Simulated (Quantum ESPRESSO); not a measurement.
## TaN: projected density-of-states run (part 1 of 2)

The run: projected density-of-states run of TaN (F-43m, 2 atoms in the cell). Method and program: Kohn-Sham DFT of a periodic cell, PBEsol, DFT+U, GBRV 1.5 PBEsol, spin-polarised (Quantum ESPRESSO 7.5).

The structure was built on a prototype by a generator; it need not be a known phase.

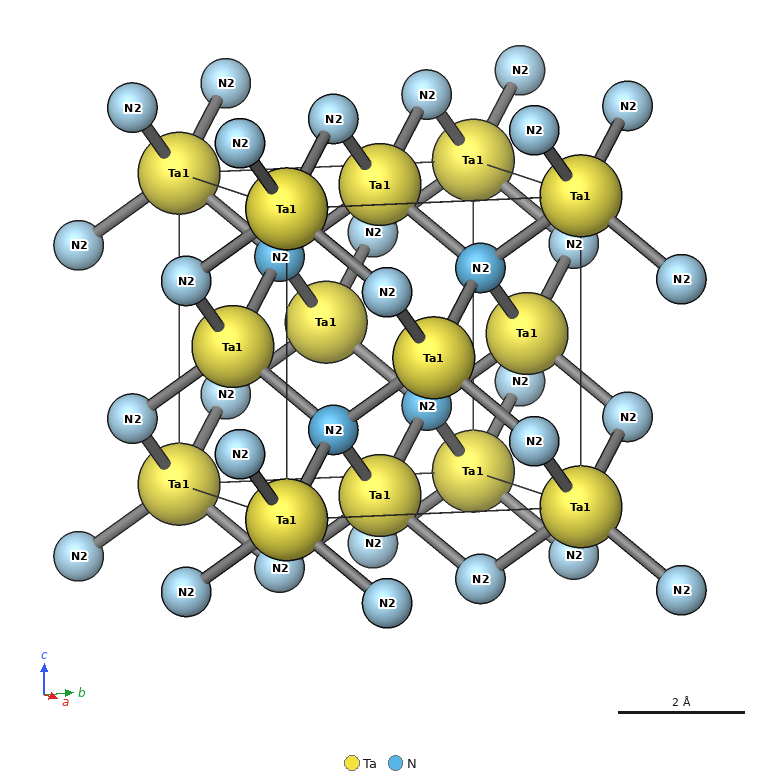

**Figure 1.** The input geometry (ball-and-stick view of the cell 4 times as large as that of the calculation, set on its symmetry axes, seen at an oblique angle; neighbours outside the cell are drawn fainter; atoms are numbered from 1 in the order of the input).

**The input**
```
&CONTROL
  calculation = 'scf'
  prefix = 'pwscf'
  outdir = './tmp'
  pseudo_dir = './pseudo'
  tprnfor = .true.
  disk_io = 'low'
/
&SYSTEM
  ibrav = 0
  nat = 2
  ntyp = 2
  ecutwfc = 45
  ecutrho = 360
  nbnd = 18
  occupations = 'smearing'
  smearing = 'gaussian'
  degauss = 0.00367493
  nspin = 2
  starting_magnetization(1) = 0.1538
  starting_magnetization(2) = 0
  nosym = .true.
/
&ELECTRONS
  conv_thr = 8d-08
  electron_maxstep = 120
  mixing_beta = 0.3
  mixing_ndim = 12
  startingpot = 'file'
  mixing_fixed_ns = 12
/
ATOMIC_SPECIES
Ta   180.9479 ta_pbesol_v1.uspp.F.UPF
N     14.0070 n_pbesol_v1.2.uspp.F.UPF
CELL_PARAMETERS angstrom
   0.0000000000    2.4911437700    2.4911437700
   2.4911437700    0.0000000000    2.4911437700
   2.4911437700    2.4911437700    0.0000000000
ATOMIC_POSITIONS crystal
Ta     0.0000000000    0.0000000000    0.0000000000
N      0.2500000000    0.2500000000    0.2500000000
K_POINTS automatic
3 3 3 0 0 0
HUBBARD {ortho-atomic}
U Ta-5d 2.0
J0 Ta-5d 0.8
```

**File nscf.in**
```
&CONTROL
  calculation = 'nscf'
  prefix = 'pwscf'
  outdir = './tmp'
  pseudo_dir = './pseudo'
  disk_io = 'low'
/
&SYSTEM
  ibrav = 0
  nat = 2
  ntyp = 2
  ecutwfc = 45
  ecutrho = 360
  nbnd = 18
  occupations = 'tetrahedra_opt'
  nspin = 2
  starting_magnetization(1) = 0.1538
  starting_magnetization(2) = 0
  nosym = .true.
/
&ELECTRONS
  conv_thr = 1d-08
  electron_maxstep = 120
  mixing_beta = 0.3
  mixing_ndim = 12
  startingpot = 'file'
  mixing_fixed_ns = 12
/
ATOMIC_SPECIES
Ta   180.9479 ta_pbesol_v1.uspp.F.UPF
N     14.0070 n_pbesol_v1.2.uspp.F.UPF
CELL_PARAMETERS angstrom
   0.0000000000    2.4911437700    2.4911437700
   2.4911437700    0.0000000000    2.4911437700
   2.4911437700    2.4911437700    0.0000000000
ATOMIC_POSITIONS crystal
Ta     0.0000000000    0.0000000000    0.0000000000
N      0.2500000000    0.2500000000    0.2500000000
K_POINTS automatic
5 5 5 0 0 0
HUBBARD {ortho-atomic}
U Ta-5d 2.0
J0 Ta-5d 0.8
```

**File projwfc.in**
```
&PROJWFC
  prefix = 'pwscf'
  outdir = './tmp'
  filpdos = 'p'
  Emin = -1
  Emax = 24
  DeltaE = 0.05
/
```

**File start.in**
```
&CONTROL
  calculation = 'scf'
  prefix = 'pwscf'
  outdir = './tmp'
  pseudo_dir = './pseudo'
  disk_io = 'nowf'
/
&SYSTEM
  ibrav = 0
  nat = 2
  ntyp = 2
  ecutwfc = 45
  ecutrho = 360
  nbnd = 18
  occupations = 'smearing'
  smearing = 'gaussian'
  degauss = 0.00367493
  nspin = 2
  starting_magnetization(1) = 0.1538
  starting_magnetization(2) = 0
  nosym = .true.
/
&ELECTRONS
  conv_thr = 8d-08
  electron_maxstep = 1
  mixing_beta = 0.3
  mixing_ndim = 12
  scf_must_converge = .false.
/
ATOMIC_SPECIES
Ta   180.9479 ta_pbesol_v1.uspp.F.UPF
N     14.0070 n_pbesol_v1.2.uspp.F.UPF
CELL_PARAMETERS angstrom
   0.0000000000    2.4911437700    2.4911437700
   2.4911437700    0.0000000000    2.4911437700
   2.4911437700    2.4911437700    0.0000000000
ATOMIC_POSITIONS crystal
Ta     0.0000000000    0.0000000000    0.0000000000
N      0.2500000000    0.2500000000    0.2500000000
K_POINTS automatic
3 3 3 0 0 0
HUBBARD {ortho-atomic}
U Ta-5d 2.0
J0 Ta-5d 0.8
```

Machine: 1 thread of Arm Neoverse V1, 24 GiB of memory available, shared host.

Command:
```bash
OMP_NUM_THREADS=1 pw.x -in start.in > start.out
cp occup.txt tmp/pwscf.save/occup.txt
OMP_NUM_THREADS=1 pw.x -in pw.in > pw.out
OMP_NUM_THREADS=1 pw.x -in nscf.in > nscf.out
OMP_NUM_THREADS=1 projwfc.x -in projwfc.in > projwfc.out
```

**Log**
```
This program is part of the open-source Quantum ESPRESSO suite
     for quantum simulation of materials; please cite
         "P. Giannozzi et al., J. Phys.:Condens. Matter 21 395502 (2009);
         "P. Giannozzi et al., J. Phys.:Condens. Matter 29 465901 (2017);
         "P. Giannozzi et al., J. Chem. Phys. 152 154105 (2020);
          URL
     in publications or presentations arising from this work. More details at

     G-vector sticks info
     --------------------
     sticks:   dense  smooth     PW     G-vecs:    dense   smooth      PW
     Sum        1099     559    163                24045     8609    1459

     Using Slab Decomposition

     bravais-lattice index     =            0
     lattice parameter (alat)  =       6.6575  a.u.
     unit-cell volume          =     208.6522 (a.u.)^3
     number of atoms/cell      =            2
     number of atomic types    =            2
     number of electrons       =        18.00
     number of Kohn-Sham states=           18
     kinetic-energy cutoff     =      45.0000  Ry
     charge density cutoff     =     360.0000  Ry
     scf convergence threshold =      8.0E-08
     mixing beta               =       0.3000
     number of iterations used =           12  plain     mixing
     Exchange-correlation= SLA  PW   PSX  PSC
                           (   1   4  10   8   0   0   0)
     Hubbard projectors: ortho-atomic
     Hubbard parameters of DFT+U (Dudarev formulation) in eV:
     U(Ta-5d) =  2.0000
     J0(Ta-5d) =  0.8000

     Internal variables: lda_plus_u =T, lda_plus_u_kind = 0

     Internal variables: orbital_resolved =F, hub_pot_fix =F, apply_U = F

     celldm(1)=   6.657523  celldm(2)=   0.000000  celldm(3)=   0.000000
     celldm(4)=   0.000000  celldm(5)=   0.000000  celldm(6)=   0.000000

     crystal axes: (cart. coord. in units of alat)
               a(1) = (   0.000000   0.707107   0.707107 )
               a(2) = (   0.707107   0.000000   0.707107 )
               a(3) = (   0.707107   0.707107   0.000000 )

     reciprocal axes: (cart. coord. in units 2 pi/alat)
               b(1) = ( -0.707107  0.707107  0.707107 )
               b(2) = (  0.707107 -0.707107  0.707107 )
               b(3) = (  0.707107  0.707107 -0.707107 )

     PseudoPot. # 1 for Ta read from file:
     ta_pbesol_v1.uspp.F.UPF
     Pseudo is Ultrasoft + core correction, Zval = 13.0
     Generated by new atomic code, or converted to UPF format
     Using radial grid of  921 points,  7 beta functions with:
                l(1) =   0
                l(2) =   0
                l(3) =   1
                l(4) =   1
                l(5) =   2
                l(6) =   2
                l(7) =   3
     Q(r) pseudized with  6 coefficients,  rinner =    1.300   1.300   1.300
                                                       1.300   1.300   1.300
                                                       1.300

     PseudoPot. # 2 for N  read from file:
     n_pbesol_v1.2.uspp.F.UPF
     Pseudo is Ultrasoft + core correction, Zval =  5.0
     Generated by new atomic code, or converted to UPF format
     Using radial grid of  729 points,  4 beta functions with:
                l(1) =   0
                l(2) =   0
                l(3) =   1
                l(4) =   1
     Q(r) pseudized with  8 coefficients,  rinner =    0.900   0.900   0.900

     atomic species   valence    mass     pseudopotential
     Ta               13.00   180.94790     Ta( 1.00)
     N                 5.00    14.00700     N ( 1.00)

     Starting magnetic structure
     atomic species   magnetization
     Ta              0.154
     N               0.000

     No symmetry found

   Cartesian axes

     site n.     atom                  positions (alat units)
         1        Ta     tau(   1) = (   0.0000000   0.0000000   0.0000000  )
         2        N      tau(   2) = (   0.3535534   0.3535534   0.3535534  )

     number of k points=    14  Gaussian smearing, width (Ry)=  0.0037
                       cart. coord. in units 2pi/alat
        k(    1) = (   0.0000000   0.0000000   0.0000000), wk =   0.0370370
        k(    2) = (   0.2357023   0.2357023  -0.2357023), wk =   0.0740741
        k(    3) = (   0.2357023  -0.2357023   0.2357023), wk =   0.0740741
        k(    4) = (   0.4714045   0.0000000  -0.0000000), wk =   0.0740741
        k(    5) = (  -0.0000000  -0.4714045   0.4714045), wk =   0.0740741
        k(    6) = (  -0.2357023   0.2357023   0.2357023), wk =   0.0740741
        k(    7) = (   0.0000000   0.4714045  -0.0000000), wk =   0.0740741
        k(    8) = (  -0.4714045  -0.0000000   0.4714045), wk =   0.0740741
        k(    9) = (  -0.0000000   0.0000000   0.4714045), wk =   0.0740741
        k(   10) = (   0.2357023   0.2357023   0.2357023), wk =   0.0740741
        k(   11) = (  -0.2357023  -0.2357023   0.7071068), wk =   0.0740741
        k(   12) = (  -0.4714045   0.4714045  -0.0000000), wk =   0.0740741
        k(   13) = (  -0.2357023   0.7071068  -0.2357023), wk =   0.0740741
        k(   14) = (  -0.7071068   0.2357023   0.2357023), wk =   0.0740741

     Dense  grid:    24045 G-vectors     FFT dimensions: (  45,  45,  45)

     Smooth grid:     8609 G-vectors     FFT dimensions: (  30,  30,  30)

     Generating pointlists ...
     new r_m :   0.2526 (alat units)  1.6817 (a.u.) for type    1
     new r_m :   0.2526 (alat units)  1.6817 (a.u.) for type    2

     The initial density is read from file :
     ./tmp/pwscf.save/charge-density

     negative rho (up, down):  5.000E-02 4.894E-02
     Number of Hubbard iterations with fixed ns = 12

     STARTING HUBBARD OCCUPATIONS:

     =================== HUBBARD OCCUPATIONS ===================
     ------------------------ ATOM    1 ------------------------
     Tr[ns(  1)] (up, down, total) =   1.00000  1.00000  2.00000
     Atomic magnetic moment for atom   1 =   0.00000
     SPIN  1
     eigenvalues:
       0.000  0.000  0.000  0.000  1.000
     eigenvectors (columns):
       1.000  0.000  0.000  0.000  0.000
       0.000  0.000  0.000  0.000  1.000
       0.000  1.000  0.000  0.000  0.000
       0.000  0.000  1.000  0.000  0.000
       0.000  0.000  0.000  1.000  0.000
     occupation matrix ns (before diag.):
       0.000  0.000  0.000  0.000  0.000
       0.000  1.000  0.000  0.000  0.000
       0.000  0.000  0.000  0.000  0.000
       0.000  0.000  0.000  0.000  0.000
       0.000  0.000  0.000  0.000  0.000
     SPIN  2
     eigenvalues:
       0.000  0.000  0.000  0.000  1.000
     eigenvectors (columns):
       1.000  0.000  0.000  0.000  0.000
       0.000  0.000  0.000  0.000  1.000
       0.000  1.000  0.000  0.000  0.000
       0.000  0.000  1.000  0.000  0.000
       0.000  0.000  0.000  1.000  0.000
     occupation matrix ns (before diag.):
       0.000  0.000  0.000  0.000  0.000
       0.000  1.000  0.000  0.000  0.000
       0.000  0.000  0.000  0.000  0.000
       0.000  0.000  0.000  0.000  0.000
       0.000  0.000  0.000  0.000  0.000

     Number of occupied Hubbard levels =    2.0000

     Atomic wfc used for Hubbard projectors are orthogonalized

     Starting wfcs are   17 randomized atomic wfcs +    1 random wfcs

     Self-consistent Calculation

     iteration #  1     ecut=    45.00 Ry     beta= 0.30
     Davidson diagonalization with overlap
     ethr =  1.00E-05,  avg # of iterations =  7.8

     =================== HUBBARD OCCUPATIONS ===================
     ------------------------ ATOM    1 ------------------------
     Tr[ns(  1)] (up, down, total) =   3.26151  2.55429  5.81580
     Atomic magnetic moment for atom   1 =   0.70723
     SPIN  1
     eigenvalues:
       0.544  0.663  0.663  0.669  0.722
     eigenvectors (columns):
      -0.866  0.001 -0.000 -0.500 -0.000
      -0.000  0.000 -0.000  0.000 -1.000
      -0.000 -0.610  0.792 -0.002 -0.000
       0.500  0.001 -0.001 -0.866 -0.000
      -0.000  0.792  0.610  0.001  0.000
     occupation matrix ns (before diag.):
       0.575  0.000 -0.000  0.054 -0.000
       0.000  0.722  0.000  0.000 -0.000
      -0.000  0.000  0.663  0.000  0.000
       0.054  0.000  0.000  0.638 -0.000
      -0.000 -0.000  0.000 -0.000  0.663
     SPIN  2
     eigenvalues:
       0.364  0.383  0.588  0.588  0.631
     eigenvectors (columns):
      -0.500 -0.866 -0.000 -0.000 -0.000
       0.000  0.000  0.000 -0.000 -1.000
       0.000 -0.000 -0.596  0.803 -0.000
      -0.866  0.500 -0.000  0.000 -0.000
      -0.000 -0.000  0.803  0.596  0.000
     occupation matrix ns (before diag.):
       0.378  0.000 -0.000 -0.008 -0.000
       0.000  0.631  0.000  0.000 -0.000
      -0.000  0.000  0.588  0.000  0.000
      -0.008  0.000  0.000  0.369 -0.000
      -0.000 -0.000  0.000 -0.000  0.588

     Number of occupied Hubbard levels =    5.8158

     RESET ns to initial values (iter <= mixing_fixed_ns)

     negative rho (up, down):  5.015E-02 4.939E-02

     total energy              =    -160.52969298 Ry
     estimated scf accuracy    <       5.74282416 Ry

     total magnetization       =     0.67 Bohr mag/cell
     absolute magnetization    =     0.74 Bohr mag/cell

     iteration #  2     ecut=    45.00 Ry     beta= 0.30
     Davidson diagonalization with overlap
     ethr =  1.00E-02,  avg # of iterations =  2.0

     RESET ns to initial values (iter <= mixing_fixed_ns)

     negative rho (up, down):  4.991E-02 4.939E-02

     total energy              =    -161.74656340 Ry
     estimated scf accuracy    <       0.16878188 Ry

     total magnetization       =     0.58 Bohr mag/cell
     absolute magnetization    =     0.58 Bohr mag/cell

     iteration #  3     ecut=    45.00 Ry     beta= 0.30
     Davidson diagonalization with overlap
     ethr =  9.38E-04,  avg # of iterations =  1.0

     RESET ns to initial values (iter <= mixing_fixed_ns)

     negative rho (up, down):  4.984E-02 4.947E-02

     total energy              =    -161.77717454 Ry
     estimated scf accuracy    <       0.00736248 Ry

     total magnetization       =     0.59 Bohr mag/cell
     absolute magnetization    =     0.65 Bohr mag/cell

     iteration #  4     ecut=    45.00 Ry     beta= 0.30
     Davidson diagonalization with overlap
     ethr =  4.09E-05,  avg # of iterations =  1.2

     RESET ns to initial values (iter <= mixing_fixed_ns)

     negative rho (up, down):  4.976E-02 4.964E-02

     total energy              =    -161.77684960 Ry
     estimated scf accuracy    <       0.00281947 Ry

     total magnetization       =     0.59 Bohr mag/cell
     absolute magnetization    =     0.65 Bohr mag/cell

     iteration #  5     ecut=    45.00 Ry     beta= 0.30
     Davidson diagonalization with overlap
     ethr =  1.57E-05,  avg # of iterations =  1.4

     RESET ns to initial values (iter <= mixing_fixed_ns)

     negative rho (up, down):  4.971E-02 4.979E-02

     total energy              =    -161.77691206 Ry
     estimated scf accuracy    <       0.00060414 Ry

     total magnetization       =     0.59 Bohr mag/cell
     absolute magnetization    =     0.65 Bohr mag/cell

     iteration #  6     ecut=    45.00 Ry     beta= 0.30
     Davidson diagonalization with overlap
     ethr =  3.36E-06,  avg # of iterations =  2.3

     RESET ns to initial values (iter <= mixing_fixed_ns)

     negative rho (up, down):  4.972E-02 4.985E-02

     total energy              =    -161.77700985 Ry
     estimated scf accuracy    <       0.00002855 Ry

     total magnetization       =     0.59 Bohr mag/cell
     absolute magnetization    =     0.65 Bohr mag/cell

     iteration #  7     ecut=    45.00 Ry     beta= 0.30
     Davidson diagonalization with overlap
     ethr =  1.59E-07,  avg # of iterations =  2.0

     RESET ns to initial values (iter <= mixing_fixed_ns)

     negative rho (up, down):  4.971E-02 4.986E-02

     total energy              =    -161.77702378 Ry
     estimated scf accuracy    <       0.00001951 Ry

     total magnetization       =     0.59 Bohr mag/cell
     absolute magnetization    =     0.66 Bohr mag/cell

     iteration #  8     ecut=    45.00 Ry     beta= 0.30
     Davidson diagonalization with overlap
     ethr =  1.08E-07,  avg # of iterations =  1.4

     RESET ns to initial values (iter <= mixing_fixed_ns)
```

Timing: the Quantum ESPRESSO run behind this (2 atoms in its input) took 41 s of wall time on one thread of Arm Neoverse V1. The machine was shared, so the time is rough.
